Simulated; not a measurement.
System: Mg₃Cd₂Te₅, space group I-4m2 (No. 119) (cell built by us, not taken from a database).

Structure:
```yaml
crystal:
  lattice:
    - [-2.32007, 2.32007, 16.33091]
    - [2.32007, -2.32007, 16.33091]
    - [2.32007, 2.32007, -16.33091]
  atoms:
    - { symbol: Mg, position: [0.70070, 0.70070, 0.00000] }
    - { symbol: Mg, position: [0.29930, 0.29930, 0.00000] }
    - { symbol: Mg, position: [0.50000, 0.50000, 0.00000] }
    - { symbol: Cd, position: [0.89964, 0.89964, 0.00000] }
    - { symbol: Cd, position: [0.10036, 0.10036, 0.00000] }
    - { symbol: Te, position: [0.34827, 0.84827, 0.50000] }
    - { symbol: Te, position: [0.95102, 0.45102, 0.50000] }
    - { symbol: Te, position: [0.54898, 0.04898, 0.50000] }
    - { symbol: Te, position: [0.15173, 0.65173, 0.50000] }
    - { symbol: Te, position: [0.75000, 0.25000, 0.50000] }
```

Calculation: proper piezoelectric stress tensor of an insulator from Berry phases at small strains, Voigt columns xx yy zz yz xz xy, Cartesian axes of the cell vectors; plane waves with PAW datasets, Γ-centred k mesh. Level: PBE, no spin polarisation.

- wave cutoff: 420 eV
- k mesh: 8×8×8
- occupations: fixed
- pressure: 0 GPa
- ions: relaxed
- strain amplitude: 0.002

Describe the result: the piezoelectric tensor e in Voigt notation.

The largest components, equal in size at 0.052 C/m², are e31 and e32. Four components exceed 1 % of the largest: e15 = 0.032, e24 = −0.032, e31 = 0.052, e32 = −0.052 C/m².

```csv
,xx,yy,zz,yz,xz,xy
x,0.000,0.000,0.000,0.000,0.032,0.000
y,0.000,0.000,0.000,-0.032,0.000,0.000
z,0.052,-0.052,0.000,0.000,0.000,0.000
```

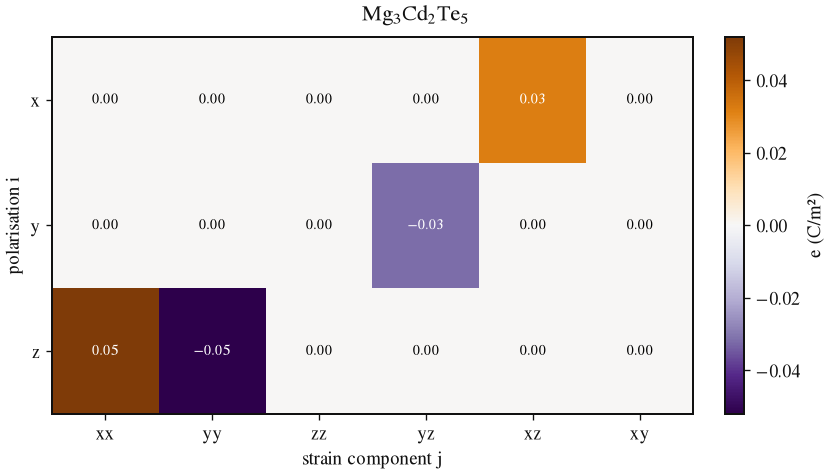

Timing: the PBE elastic-constant run behind this (10 atoms in its input) took 38 min on 4 threads of Intel Xeon 6975P-C (Granite Rapids), with a peak memory of 6.6 GiB. Command: `dft run input.yaml --threads 4 --pin off --max-ram 8192MiB --backend cpu --events-out ev --progress --plain --runs-dir out`. The host was shared with other jobs. The program was a development build.
